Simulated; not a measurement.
```xyz
8
Lattice="7.0063 0.0000 0.0000 0.0000 7.0063 0.0000 0.0000 0.0000 7.0063" Properties=species:S:1:pos:R:3 pbc="T T T"
K     0.0000    0.0000    0.0000
K     3.5031    3.5031    0.0000
K     3.5031    0.0000    3.5031
K     0.0000    3.5031    3.5031
I     3.5031    0.0000    0.0000
I     0.0000    3.5031    0.0000
I     0.0000    0.0000    3.5031
I     3.5031    3.5031    3.5031
```

Space group Fm-3m; started from the rocksalt prototype, which need not be the ambient phase.

The calculation used DFT, r2SCAN+rVV10, plane waves, PAW.

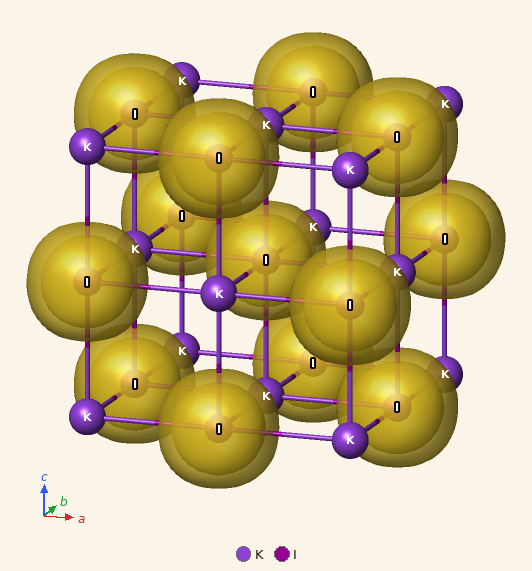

KI. Isosurface of the ELF at 0.75 (yellow), seen slightly off an axis. Only the valence region is drawn (cores and ρ < 0.01 e/Å³ removed). Sticks mark near contacts.

In a PAW calculation such maps are meaningful between the atoms, not at the nuclei.

Q: What do the ELF domains correspond to?

A: The ELF exceeds this value in four regions wrapped around I (the valence shell of each), counted in one cell of 8 atoms. Any copies at cell faces, edges or corners count once. Profiles from the grid: K–I (3.50 Å): the ELF peaks at about 0.80 in the valence shell of I, 1.3 Å from its nucleus, and drops to about 0.05 between the two atoms: an ionic contact with no shared pair.

Q: Does the calculation give a band gap?

A: It is gapped, with a Kohn–Sham gap of 4.6 eV at the computed k-points (the band edges may lie off the mesh, which would make the gap smaller).

The r2SCAN+rVV10 single point behind this (2 atoms in its input) needed 5.6 s on 2 threads of AMD EPYC 7R13 (Zen 3), with a peak memory of 0.92 GiB. Launch command: `dft run input.yaml --threads 2 --pin off --max-ram 29491MiB --backend cpu --events-out ev --progress --plain --runs-dir out`. The host was shared with other jobs. The program was a development build.
